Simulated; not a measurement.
ZrSi₂: single-point calculation

System: ZrSi₂ (6 atoms in the cell).
Method: DFT, PBE, plane waves, PAW, no spin polarisation.

The structure was built on a prototype by a generator; it need not be a known phase. Figures and captions count atoms from 1; the log counts them from 0 in places.

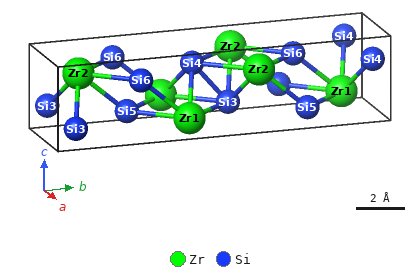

Fig. 1: The structure as given in the input (ball-and-stick view of the cell 2 times as large as that of the calculation, set on its symmetry axes, seen slightly off an axis; atoms are numbered from 1 in the order of the input). An atom can appear more than once, as a periodic image.

## Key numbers

```csv
quantity,value
outcome,converged
space group (tolerance 0.01 Å),Cmcm (63)
electrons treated,40
free energy,−10914.8590 eV
Fermi energy,12.758 eV
pressure,0.74 GPa
largest force (length of the vector),0.066 eV/Å
hardware,"4 threads of Arm Neoverse V2, 24 GiB of memory available, shared host"
wall time,2.4 s (CPU time 9 s)
peak memory,0.45 GiB
```

## Remarks

Settings noted for this run: scf.occupations.width = null, scf.occupations.method = "tetrahedron_uncorrected".

## The input
```yaml
crystal:
  lattice:
    - [1.85815100014, -7.34595939836, 0.0]
    - [1.85815100014, 7.34595939836, 0.0]
    - [0.0, 0.0, 3.672553892648]
  atoms:
    - { symbol: Zr, position: [0.6046286350477, 0.3953713649523, 0.25] }
    - { symbol: Zr, position: [0.3953713649523, 0.6046286350477, 0.75] }
    - { symbol: Si, position: [0.946297722054, 0.05370227794598, 0.25] }
    - { symbol: Si, position: [0.05370227794598, 0.946297722054, 0.75] }
    - { symbol: Si, position: [0.2499904891494, 0.7500095108506, 0.25] }
    - { symbol: Si, position: [0.7500095108506, 0.2499904891494, 0.75] }
basis:
  ecutwfc: 420
  ecutrho_ratio: 4
kpoints:
  mp_grid: { grid: [6, 6, 6] }
hamiltonian:
  xc: pbe
scf:
  occupations: { method: tetrahedron_uncorrected }
output:
  forces: true
  stress: true
  write_density: true
  write_potential: true
  elf: true
  volumetric_format: npy
```

Launch command:
```bash
dft run input.yaml --threads 4 --pin off --max-ram 8192MiB --backend cpu --events-out ev --progress --plain --runs-dir out
```

## The program's output
```
basis.fft_grid_basis auto: the FFT boxes are laid along the combinations [[1, 1, 0], [0, 1, 0], [0, 0, 1]] of the cell's own vectors, 3.716, 7.577 and 3.673 Å long. The dense box has 25×54×25 points. Along the cell's own vectors, as sized, it would have 54×54×25, 2.16 times as many. Of the 8 symmetry operations that the crystal satisfies within crystal.symmetry.tolerance (time reversal apart; of a slab, those that keep its plane) the dense box along the cell's own vectors carries 8, and the one as laid loses 4 of those. basis.fft_grid_basis: typed keeps the cell's own vectors: state it where this run's energies or levels are differenced outside the engine with another run's, or held beside a run that keeps those vectors. Those combinations have planes normal to reciprocal vector 3, as the cell's own vectors have. Each planar average written beside output.write_density, output.write_potential has a row for each plane of the box: 25. The volumetric files lie along those combinations, not along the cell's own vectors: a cube or XSF file states them, and fields.json those of NumPy files.
Engine: dft, aarch64-unknown-linux-gnu
Pseudopotentials: kind: paw
Pseudopotential: Zr, paw, valence charge 12, recommended cutoff 420 eV (normal), Zr.paw
Pseudopotential: Si, paw, valence charge 4, recommended cutoff 420 eV (normal), Si.paw
Functional definition: PBE
  parameter kappa = 0.804
  parameter beta = 0.06672455060314922
  exchange = pbe_x(kappa = kappa, mu = beta*pi^2/3)
  correlation = pbe_c(beta = beta)
Crystal: 6 atoms, lattice volume = 100.260 Å³
Basis set: ecut = 420 eV, 1963 PW (Γ), FFT grids on a1+a2, a2, a3, exchange–correlation on 50×108×50 points (8 copies of the dense FFT grid, shifted against one another)
Bands: 26, of which v1, the nominal top of the filled ones, is band 20 counted from 1 (19 counted from 0)
Symmetry: 8 space group operations
Space group: Cmcm (ITA 63), of the structure as read, at distance tolerance 4.6e-5 Å
k-points: 52 of 216
Non-local potential: Zr, projectors of the file, l = 0: 3, l = 1: 2, l = 2: 2, l = 3: 2
Non-local potential: Si, projectors of the file, l = 0: 2, l = 1: 2, l = 2: 2
PAW form: soft (Blöchl's): semilocal exchange-correlation on the pseudo side does not see the compensation charge
PAW one-centre angular grid: Zr, 590 points (default); XC on 64 Gauss nodes
PAW one-centre angular grid: Si, 110 points (default); XC on 64 Gauss nodes
Initial density: superposition of atomic densities (neutral atoms: chi_scale 0, normalization atom), corrected by the library's trained network
Initial wavefunctions: pseudopotential atomic-orbital guess
Functional: x = pbe(κ = 0.804, μ = 0.2195149727645171), c = pbe(β = 0.06672455060314922)
SCF iter   1: F=—  HF=-10914.859316 eV  |F-HF|=—  |Δ(HF+E_count)|=         —  Δρ=2.99e-3  dr2=1.46e-2  ethr=1.77e-3  ⟨swp⟩=6.5  Hψ=7034  notcnv=0
preconditioner: auto → Kerker (q_TF=auto, 2.341 Å⁻¹)  [metal: no gap  n_scr=18 (ndim 8)  ℏωp=18.2 eV  f_vac=0.000]
SCF iter   2: F=—  HF=-10914.858831 eV  |F-HF|=—  |Δ(HF+E_count)|=   4.85e-4  Δρ=1.57e-3  dr2=3.93e-3  ethr=3.65e-5  ⟨swp⟩=2.0  Hψ=2011  notcnv=0  defer=59
SCF iter   3: F=—  HF=-10914.859031 eV  |F-HF|=—  |Δ(HF+E_count)|=   2.00e-4  Δρ=3.21e-4  dr2=2.01e-4  ethr=9.82e-6  ⟨swp⟩=2.2  Hψ=1832  notcnv=0  defer=59
SCF iter   4: F=—  HF=-10914.859012 eV  |F-HF|=—  |Δ(HF+E_count)|=   1.98e-5  Δρ=6.33e-5  dr2=1.01e-5  ethr=5.04e-7  ⟨swp⟩=2.5  Hψ=2172  notcnv=0  defer=59
SCF iter   5: F=—  HF=-10914.859018 eV  |F-HF|=—  |Δ(HF+E_count)|=   6.57e-6  Δρ=2.12e-5  dr2=4.36e-7  ethr=2.53e-8  ⟨swp⟩=2.2  Hψ=2298  notcnv=0  defer=59
SCF iter   6: F=-10914.859018 eV  HF=-10914.859018 eV  |F-HF|=2.61e-9  |Δ(HF+E_count)|=   3.63e-8  Δρ=3.23e-6  dr2=1.40e-8  ethr=2.50e-10  ⟨swp⟩=9.9  Hψ=8666  notcnv=0
SCF 1 converged in 6 iterations: F = -10914.859018 eV  dr2 = 1.40e-8
  greatest PAW one-centre occupation: 0.996 electrons in one spin orbital (limit 2), on the Zr atom at site 1 (counted from 0), in its partial waves of l = 0
SCF converged after 6 iterations
Free energy (F): -10914.859018 eV
Harris-Foulkes:  -10914.859018 eV  (|F-HF|=2.61e-9)
Internal energy: -10914.858610 eV  (E = F + TS)
E sigma→0 (E₀):  -10914.859018 eV
Entropy (-TS):   -0.000408 eV (-0.068 meV/atom)
Fermi energy:    12.757513 eV
--- Per-component energies (eV) ---
  E_band       = -123.379092
  E_kinetic    = 836.313720
  E_local      = -1528.140245  (includes V_loc(G=0)·N_el)
  E_nonlocal   = 261.470085
  E_hartree    = 526.980619
  E_xc         = -550.007430
  E_vxc        = -576.994191  (∫ρ·V_xc dr)
  E_paw        = -7958.566621  (= ΣΔE_a)
  E_vpaw       = -169.986992  (= ΣTr[D̂ρ^β])
  E_aug_tail   = 0.000074  (compensation charges beyond the density's cutoff)
  E_ewald      = -2502.908810
  E_smearing   = -0.000408  (= −TS)
  E_closure    = 0.000000  (closes the sum)
  Σ components = -10914.859018   (vs F -10914.859018, Δ=0.00e0)
--- Forces (eV/Å), atoms counted from 1 ---
  atom   1  Zr     0.00000000     0.06631235     0.00000000
  atom   2  Zr     0.00000000    -0.06631235     0.00000000
  atom   3  Si     0.00000000     0.02203644     0.00000000
  atom   4  Si     0.00000000    -0.02203644     0.00000000
  atom   5  Si     0.00000000     0.03293670     0.00000000
  atom   6  Si     0.00000000    -0.03293670     0.00000000
  max |Σ_I F_I| component: 0.00e0 eV/Å
--- Stress (GPa, compression-positive) ---
        0.721399       0.000000       0.000000
        0.000000       0.757028       0.000000
        0.000000       0.000000       0.751643
  P = ⅓ Tr σ = 0.7434 GPa (7.434 kbar)
--- Band table (eV; the first three rows and the last of 52) ---
  k-point 0: bands = ["-36.0776", "-36.0640", "-14.3243", "-14.1697", "-14.1504", "-14.1455", "-14.1212", "-14.0796", "0.5372", "2.2633", "4.8163", "9.0509", "9.6837", "9.7994", "9.8564", "10.2493", "10.2598", "10.3022", "10.3967", "12.6176", "13.7603", "14.1207", "14.1345", "14.2627", "14.7373", "15.0277"]
  k-point 1: bands = ["-36.0743", "-36.0625", "-14.3110", "-14.1859", "-14.1635", "-14.1425", "-14.1346", "-14.1248", "0.8681", "2.5009", "5.1393", "7.5602", "8.0560", "9.9676", "10.0346", "10.2510", "10.3536", "10.5950", "11.3909", "12.6429", "13.2034", "13.4522", "13.5689", "14.6389", "15.0439", "15.5410"]
  k-point 2: bands = ["-36.0669", "-36.0601", "-14.2949", "-14.2685", "-14.1963", "-14.1554", "-14.1499", "-14.1378", "1.8208", "3.2093", "5.0885", "5.8862", "6.6565", "9.3918", "10.1846", "10.3115", "10.6344", "10.7251", "11.9392", "12.5112", "12.6417", "13.1601", "14.5981", "14.6371", "14.6457", "15.0241"]
  k-point 51: bands = ["-36.0610", "-36.0610", "-14.3163", "-14.3163", "-14.1799", "-14.1799", "-14.1393", "-14.1393", "3.5868", "3.5868", "3.8902", "3.8902", "8.9224", "8.9224", "9.7327", "9.7327", "10.4265", "10.4265", "11.7604", "11.7604", "12.7521", "12.7521", "14.9527", "14.9527", "15.6532", "15.6532"]
```

## File rho_z.tsv
```
# z_ang	rho[e/angstrom^3]
# format = dft-planar-average/11
# lattice	1.858151000	-7.345959398	0.000000000
# lattice	1.858151000	7.345959398	0.000000000
# lattice	0.000000000	0.000000000	3.672553893
# sites	6
# site	40	1.858151000	-1.537195410	0.918138473
# site	40	1.858151000	1.537195410	2.754415419
# site	14	1.858151000	-6.556969892	0.918138473
# site	14	1.858151000	6.556969892	2.754415419
# site	14	1.858151000	3.673119432	0.918138473
# site	14	1.858151000	-3.673119432	2.754415419
0.000000	2.949442e-1
0.146902	3.103179e-1
0.293804	3.516115e-1
0.440706	4.044561e-1
0.587609	4.487518e-1
0.734511	4.720773e-1
0.881413	4.785685e-1
1.028315	4.767382e-1
1.175217	4.631251e-1
1.322119	4.288217e-1
1.469022	3.778264e-1
1.615924	3.284036e-1
1.762826	2.988635e-1
1.909728	2.988635e-1
2.056630	3.284036e-1
2.203532	3.778264e-1
2.350434	4.288217e-1
2.497337	4.631251e-1
2.644239	4.767382e-1
2.791141	4.785685e-1
2.938043	4.720773e-1
3.084945	4.487518e-1
3.231847	4.044561e-1
3.378750	3.516115e-1
3.525652	3.103179e-1
```

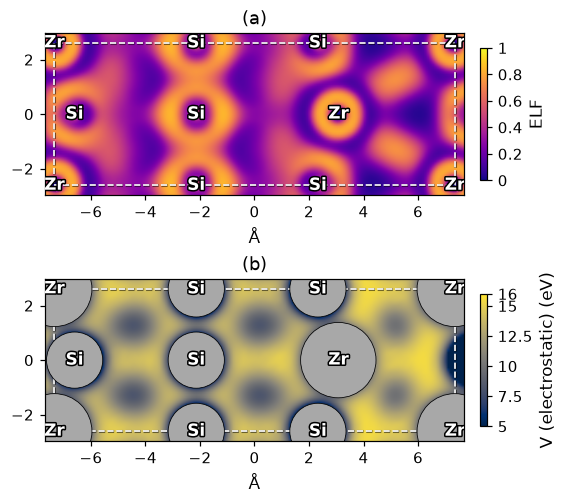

Fig. 2: (a) electron localisation function; (b) electrostatic potential (local pseudopotential plus Hartree) felt by an electron on the (101) plane of the conventional cell. Grey discs, where drawn, cover atomic cores. The section cuts through Zr and Si sites. Zr–Si (2.72 Å): the ELF is about 0.35 at the midpoint. The strong features right at Zr lie inside the PAW spheres (semicore, d or f shells) and say nothing about bonding. Outside the cores the potential energy rises away from the atoms and is highest about 1.9 Å from the nearest atoms; outside the discs it spans about 10 eV, and its zero is arbitrary. The fields are those of the smooth PAW valence density.

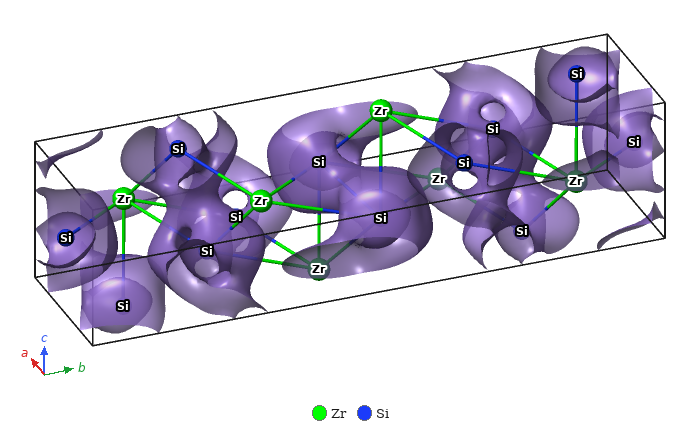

Fig. 3: Isosurface of the ELF at 0.6 (purple), seen at an oblique angle. Only the valence region is drawn (cores and ρ < 0.01 e/Å³ removed). Sticks mark near contacts. The outline is the cell set on symmetry axes. Profiles from the grid: Si–Si (2.42 Å): the ELF peaks at about 0.75 between the atoms (a shared electron pair). Zr–Si (2.72 Å): the ELF is about 0.35 at the midpoint.
